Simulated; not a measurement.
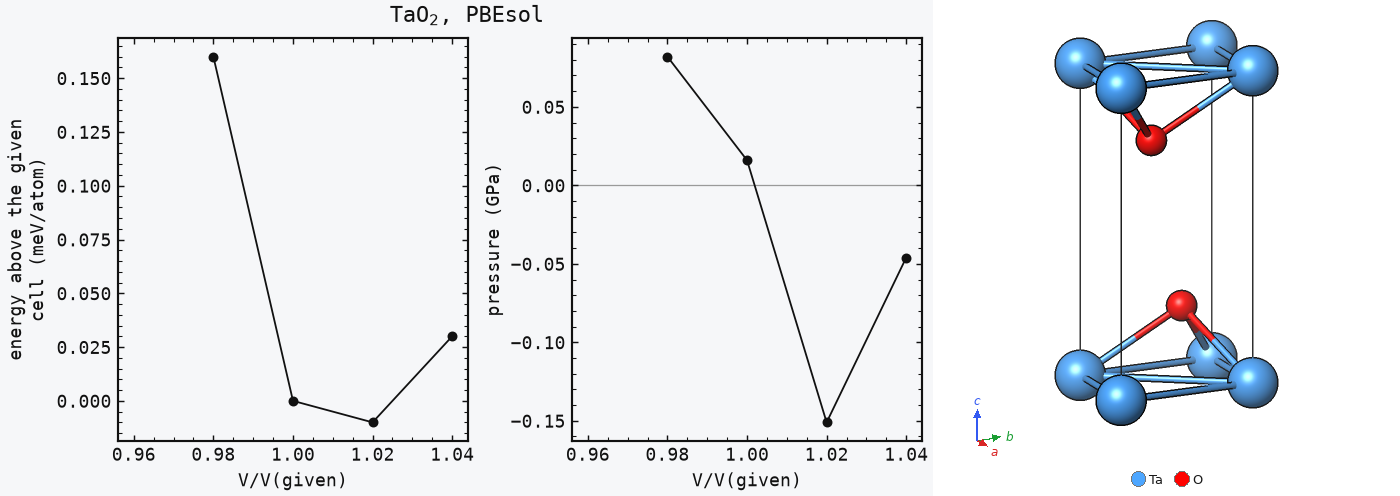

Plotted: energy above the given cell and pressure against V/V(given) for TaO₂, space group P-3m1 (No. 164) (cell built by us, not taken from a database). The conventional cell is drawn beside the plot.

The given structure:
```
Ta O
1.0
     3.00869    0.00000    0.00000
    -1.50435    2.60560    0.00000
     0.00000    0.00000    5.26334
Ta O
1 2
Direct
  0.00000 0.00000 0.00000
  0.33333 0.66667 0.21254
  0.66667 0.33333 0.78746
```

Computed with an electronic-structure code: plane-wave density functional theory, PAW datasets, Gaussian smearing 0.05 eV: equation of state, the given cell scaled in volume with shape and atoms relaxed at each volume (as far as symmetry leaves them free). Level: PBEsol, collinear spin. The state reached is without moments.

```
    setting    value
    PAW set   soft_2
wave cutoff   420 eV
     k mesh  12×12×6
```

V(given) is 13.75 Å³/atom.

The point at V/V(given) 0.96 is left out of the plot. What does the calculation give there?

| V/V(given) | energy above the given cell (meV/atom) | pressure (GPa) |
| --- | --- | --- |
| 0.96 | 0.58 | 0.353 |

Note: no dispersion term, layers or molecules are underbound; no fit given, since scatter or the place of the minimum failed its tests; not tested for a lower state; in some of the runs the starting moments died away.

Timing: 5 of the runs behind this (inputs of 3 atoms) took 15 to 28 s of wall time each (median 20 s), on 4 threads (processor not recorded). The program was a development build.
